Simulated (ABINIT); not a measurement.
# Projected density-of-states run, with input and output: CrN (part 1 of 3)

System: CrN (P-6m2, 2 atoms in the cell).
Method: Kohn-Sham DFT of a periodic cell, LDA, DFT+U, JTH PAW LDA v2.0, spin-polarised (ABINIT 10.8.3).

The structure was built on a prototype by a generator; it need not be a known phase.

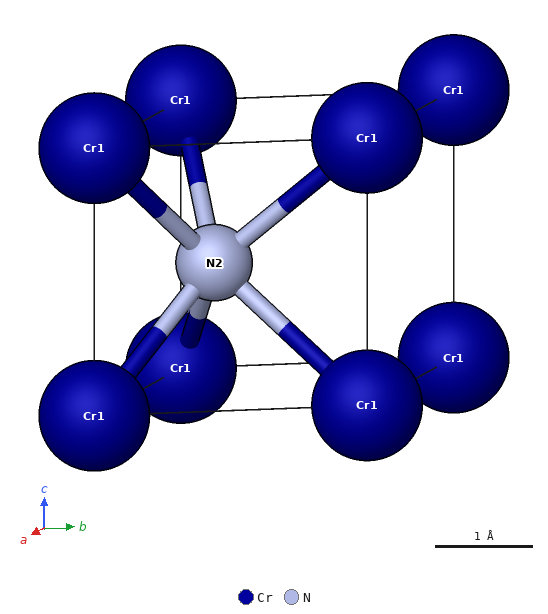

*The input geometry (ball-and-stick view of the cell of the calculation, seen slightly off an axis; atoms are numbered from 1 in the order of the input).*

Near neighbours in the crystal (not all of them lie inside the picture): Cr has 6 N at 2.19 Å; N has 6 Cr at 2.19 Å.

## Input file
```
ndtset 2

pp_dirpath "./"
pseudos "Cr.LDA_PW-JTH.xml, N.LDA_PW-JTH.xml"

acell 2.89624747 2.8962474635 2.82659404 Angstrom
rprim
     1.0000000000     0.0000000000     0.0000000000
    -0.4999999994     0.8660254041     0.0000000000
     0.0000000000     0.0000000000     1.0000000000
ntypat 2
znucl 24 7
natom 2
typat 1 2
xred
     0.0000000000     0.0000000000     0.0000000000
     0.6666666667     0.3333333333     0.5000000000

ecut 25.0
pawecutdg 47.0

ixc 7

occopt 7
tsmear 0.00183747

nsppol 2
spinat
     0.0000000000     0.0000000000     3.0000000000
     0.0000000000     0.0000000000     0.0000000000

usepawu 1
lpawu 2 -1
upawu 3.0 0.0 eV
jpawu 0.0 0.0 eV

nstep 100

iomode 3
prtwf 0
prteig 0
prtebands 0
enunit 1
prtden1 1
prtvha1 1
prtvclmb1 1
prtpot1 1

kptopt1 1
ngkpt1 7 7 7
nshiftk1 1
shiftk1 0.0 0.0 0.0
nband1 15
tolvrs1 1.0e-9

iscf2 -3
getden2 1
nband2 17
nbdbuf2 2
tolwfr2 1.0e-10
kptopt2 1
ngkpt2 10 10 10
nshiftk2 1
shiftk2 0.0 0.0 0.0
prtdos2 3
dosdeltae2 0.02 eV
natsph 2
iatsph 1 2
```

Hardware: 1 thread of Arm Neoverse V2, 24 GiB of memory available, shared host.

Launch command:
```bash
abinit run.abi > log 2>&1
```

## Log
```
.Version 10.8.3 of ABINIT
 DATASET    1 : space group P-6 m 2 (#187); Bravais hP (primitive hexag.)
================================================================================
 Values of the parameters that define the memory need for DATASET  1.
     intxc =       0    ionmov =       0      iscf =      17    lmnmax =      18
     lnmax =       6     mgfft =      27  mpssoang =       3    mqgrid =    3001
     natom =       2  nloc_mem =       2    nspden =       2   nspinor =       1
    nsppol =       2      nsym =      12    n1xccc =       1    ntypat =       2
    occopt =       7   xclevel =       1
       mpw =         839          nfft =       19683          nkpt =          32
 PAW method is used; the additional fine FFT grid is defined by:
   mgfftf=        36    nfftf =     46656
================================================================================
================================================================================

 DATASET    2 : space group P-6 m 2 (#187); Bravais hP (primitive hexag.)
================================================================================
 Values of the parameters that define the memory need for DATASET  2.
     intxc =       0    ionmov =       0      iscf =      -3    lmnmax =      18
     lnmax =       6     mgfft =      27  mpssoang =       3    mqgrid =    3001
     natom =       2  nloc_mem =       2    nspden =       2   nspinor =       1
    nsppol =       2      nsym =      12    n1xccc =       1    ntypat =       2
    occopt =       7   xclevel =       1
       mpw =         839          nfft =       19683          nkpt =          84
 PAW method is used; the additional fine FFT grid is defined by:
   mgfftf=        36    nfftf =     46656
================================================================================
================================================================================

--------------------------------------------------------------------------------
------------- Echo of variables that govern the present computation ------------
--------------------------------------------------------------------------------
 -outvars: echo values of preprocessed input variables --------
            acell      5.4731145112E+00  5.4731144989E+00  5.3414886047E+00 Bohr
              amu      5.19961000E+01  1.40067400E+01
        dosdeltae1     0.00000000E+00 Hartree
        dosdeltae2     7.34986444E-04 Hartree
             ecut      2.50000000E+01 Hartree
           enunit           1
           getden1          0
           getden2          1
           iatsph2       1    2
             iscf1         17
             iscf2         -3
                       outvar_i_n : Printing only first  50 k-points.
              ixc           7
           jdtset        1    2
                       outvar_i_n : Printing only first  50 k-points.
         kptrlatt1       7    0    0      0    7    0      0    0    7
         kptrlatt2      10    0    0      0   10    0      0    0   10
          kptrlen1     3.73904202E+01
          kptrlen2     5.34148860E+01
            lpawu           2      -1
            natom           2
           natsph2       2
            nband1         15
            nband2         17
           nbdbuf1          0
           nbdbuf2          2
           ndtset           2
            ngfft          27      27      27
          ngfftdg          36      36      36
             nkpt1         32
             nkpt2         84
           nspden           2
           nsppol           2
            nstep         100
             nsym          12
           ntypat           2
                       prtocc : prtvol=0, do not print more k-points.
                       1.000000  1.000000  1.000000  1.000000  1.000000  1.000000
                       1.000000  1.000000  1.000000  1.000000  0.000000  0.000000
                       0.000000  0.000000  0.000000  0.000000  0.000000
                       1.000000  1.000000  1.000000  1.000000  1.000000  1.000000
                       1.000000  1.000000  1.000000  1.000000  0.000000  0.000000
                       0.000000  0.000000  0.000000  0.000000  0.000000
                       1.000000  1.000000  1.000000  1.000000  1.000000  1.000000
                       1.000000  1.000000  1.000000  1.000000  0.000000  0.000000
                       0.000000  0.000000  0.000000  0.000000  0.000000
                       1.000000  1.000000  1.000000  1.000000  1.000000  1.000000
                       1.000000  1.000000  1.000000  1.000000  0.000000  0.000000
                       0.000000  0.000000  0.000000  0.000000  0.000000
                       1.000000  1.000000  1.000000  1.000000  1.000000  1.000000
                       1.000000  1.000000  1.000000  1.000000  0.000000  0.000000
                       0.000000  0.000000  0.000000  0.000000  0.000000
                       1.000000  1.000000  1.000000  1.000000  1.000000  1.000000
                       1.000000  1.000000  1.000000  1.000000  0.000000  0.000000
                       0.000000  0.000000  0.000000  0.000000  0.000000
                       1.000000  1.000000  1.000000  1.000000  1.000000  1.000000
                       1.000000  1.000000  1.000000  1.000000  0.000000  0.000000
                       0.000000  0.000000  0.000000  0.000000  0.000000
                       1.000000  1.000000  1.000000  1.000000  1.000000  1.000000
                       1.000000  1.000000  1.000000  1.000000  0.000000  0.000000
                       0.000000  0.000000  0.000000  0.000000  0.000000
                       1.000000  1.000000  1.000000  1.000000  1.000000  1.000000
                       1.000000  1.000000  1.000000  1.000000  0.000000  0.000000
                       0.000000  0.000000  0.000000  0.000000  0.000000
                       1.000000  1.000000  1.000000  1.000000  1.000000  1.000000
                       1.000000  1.000000  1.000000  1.000000  0.000000  0.000000
                       0.000000  0.000000  0.000000  0.000000  0.000000
                       1.000000  1.000000  1.000000  1.000000  1.000000  1.000000
                       1.000000  1.000000  1.000000  1.000000  0.000000  0.000000
                       0.000000  0.000000  0.000000  0.000000  0.000000
                       1.000000  1.000000  1.000000  1.000000  1.000000  1.000000
                       1.000000  1.000000  1.000000  1.000000  0.000000  0.000000
                       0.000000  0.000000  0.000000  0.000000  0.000000
                       1.000000  1.000000  1.000000  1.000000  1.000000  1.000000
                       1.000000  1.000000  1.000000  1.000000  0.000000  0.000000
                       0.000000  0.000000  0.000000  0.000000  0.000000
                       1.000000  1.000000  1.000000  1.000000  1.000000  1.000000
                       1.000000  1.000000  1.000000  1.000000  0.000000  0.000000
                       0.000000  0.000000  0.000000  0.000000  0.000000
                       1.000000  1.000000  1.000000  1.000000  1.000000  1.000000
                       1.000000  1.000000  1.000000  1.000000  0.000000  0.000000
                       0.000000  0.000000  0.000000  0.000000  0.000000
                       1.000000  1.000000  1.000000  1.000000  1.000000  1.000000
                       1.000000  1.000000  1.000000  1.000000  0.000000  0.000000
                       0.000000  0.000000  0.000000  0.000000  0.000000
                       1.000000  1.000000  1.000000  1.000000  1.000000  1.000000
                       1.000000  1.000000  1.000000  1.000000  0.000000  0.000000
                       0.000000  0.000000  0.000000  0.000000  0.000000
                       1.000000  1.000000  1.000000  1.000000  1.000000  1.000000
                       1.000000  1.000000  1.000000  1.000000  0.000000  0.000000
                       0.000000  0.000000  0.000000  0.000000  0.000000
                       1.000000  1.000000  1.000000  1.000000  1.000000  1.000000
                       1.000000  1.000000  1.000000  1.000000  0.000000  0.000000
                       0.000000  0.000000  0.000000  0.000000  0.000000
                       1.000000  1.000000  1.000000  1.000000  1.000000  1.000000
                       1.000000  1.000000  1.000000  1.000000  0.000000  0.000000
                       0.000000  0.000000  0.000000  0.000000  0.000000
                       1.000000  1.000000  1.000000  1.000000  1.000000  1.000000
                       1.000000  1.000000  1.000000  1.000000  0.000000  0.000000
                       0.000000  0.000000  0.000000  0.000000  0.000000
                       1.000000  1.000000  1.000000  1.000000  1.000000  1.000000
                       1.000000  1.000000  1.000000  1.000000  0.000000  0.000000
                       0.000000  0.000000  0.000000  0.000000  0.000000
                       1.000000  1.000000  1.000000  1.000000  1.000000  1.000000
                       1.000000  1.000000  1.000000  1.000000  0.000000  0.000000
                       0.000000  0.000000  0.000000  0.000000  0.000000
                       1.000000  1.000000  1.000000  1.000000  1.000000  1.000000
                       1.000000  1.000000  1.000000  1.000000  0.000000  0.000000
                       0.000000  0.000000  0.000000  0.000000  0.000000
                       1.000000  1.000000  1.000000  1.000000  1.000000  1.000000
                       1.000000  1.000000  1.000000  1.000000  0.000000  0.000000
                       0.000000  0.000000  0.000000  0.000000  0.000000
                       1.000000  1.000000  1.000000  1.000000  1.000000  1.000000
                       1.000000  1.000000  1.000000  1.000000  0.000000  0.000000
                       0.000000  0.000000  0.000000  0.000000  0.000000
                       1.000000  1.000000  1.000000  1.000000  1.000000  1.000000
                       1.000000  1.000000  1.000000  1.000000  0.000000  0.000000
                       0.000000  0.000000  0.000000  0.000000  0.000000
                       1.000000  1.000000  1.000000  1.000000  1.000000  1.000000
                       1.000000  1.000000  1.000000  1.000000  0.000000  0.000000
                       0.000000  0.000000  0.000000  0.000000  0.000000
                       1.000000  1.000000  1.000000  1.000000  1.000000  1.000000
                       1.000000  1.000000  1.000000  1.000000  0.000000  0.000000
                       0.000000  0.000000  0.000000  0.000000  0.000000
                       1.000000  1.000000  1.000000  1.000000  1.000000  1.000000
                       1.000000  1.000000  1.000000  1.000000  0.000000  0.000000
                       0.000000  0.000000  0.000000  0.000000  0.000000
                       1.000000  1.000000  1.000000  1.000000  1.000000  1.000000
                       1.000000  1.000000  1.000000  1.000000  0.000000  0.000000
                       0.000000  0.000000  0.000000  0.000000  0.000000
                       1.000000  1.000000  1.000000  1.000000  1.000000  1.000000
                       1.000000  1.000000  1.000000  1.000000  0.000000  0.000000
                       0.000000  0.000000  0.000000  0.000000  0.000000
                       1.000000  1.000000  1.000000  1.000000  1.000000  1.000000
                       1.000000  1.000000  1.000000  1.000000  0.000000  0.000000
                       0.000000  0.000000  0.000000  0.000000  0.000000
                       1.000000  1.000000  1.000000  1.000000  1.000000  1.000000
                       1.000000  1.000000  1.000000  1.000000  0.000000  0.000000
                       0.000000  0.000000  0.000000  0.000000  0.000000
                       1.000000  1.000000  1.000000  1.000000  1.000000  1.000000
                       1.000000  1.000000  1.000000  0.000000  0.000000  0.000000
                       0.000000  0.000000  0.000000  0.000000  0.000000
                       1.000000  1.000000  1.000000  1.000000  1.000000  1.000000
                       1.000000  1.000000  1.000000  0.000000  0.000000  0.000000
                       0.000000  0.000000  0.000000  0.000000  0.000000
                       1.000000  1.000000  1.000000  1.000000  1.000000  1.000000
                       1.000000  1.000000  1.000000  0.000000  0.000000  0.000000
                       0.000000  0.000000  0.000000  0.000000  0.000000
                       1.000000  1.000000  1.000000  1.000000  1.000000  1.000000
                       1.000000  1.000000  1.000000  0.000000  0.000000  0.000000
                       0.000000  0.000000  0.000000  0.000000  0.000000
                       1.000000  1.000000  1.000000  1.000000  1.000000  1.000000
                       1.000000  1.000000  1.000000  0.000000  0.000000  0.000000
                       0.000000  0.000000  0.000000  0.000000  0.000000
                       1.000000  1.000000  1.000000  1.000000  1.000000  1.000000
```

The ABINIT run behind this (2 atoms in its input) took 2.3 min on one thread of Arm Neoverse V2. The machine was shared with other jobs, which can slow a run.
